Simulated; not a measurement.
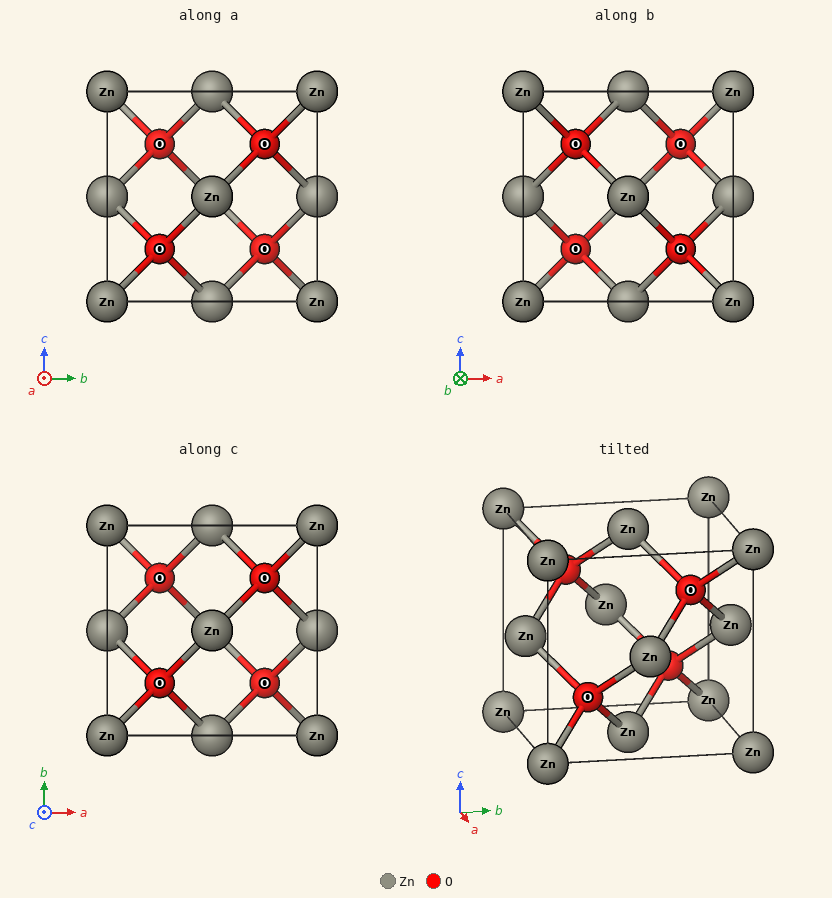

View along the a axis, along the b axis, along the c axis and slightly off an axis, drawn as a ball-and-stick model. The parallelepiped is the conventional unit cell.

Lattice parameters: a = 4.553 Å, b = 4.553 Å, c = 4.553 Å, α = 90.00°, β = 90.00°, γ = 90.00°.

> Give the structure in the form of a table of Wyckoff sites.

Space group F-43m (No. 216).
```json
{"atom": "Zn", "site": "4a", "x": "0.0000", "y": "0.0000", "z": "0.0000"}
{"atom": "O", "site": "4d", "x": "0.2500", "y": "0.2500", "z": "0.7500"}
```

It derives from a structure type filled with these elements by a generator (whether the compound takes this form wasn't checked). Earlier steps of the study may have refined or changed the cell and positions. The program was used for an electronic-structure calculation on it.

The HSE06 single point behind this (2 atoms in its input) took 26 s on 2 threads of Arm Neoverse V1. The host was shared with other jobs. The program was a development build.
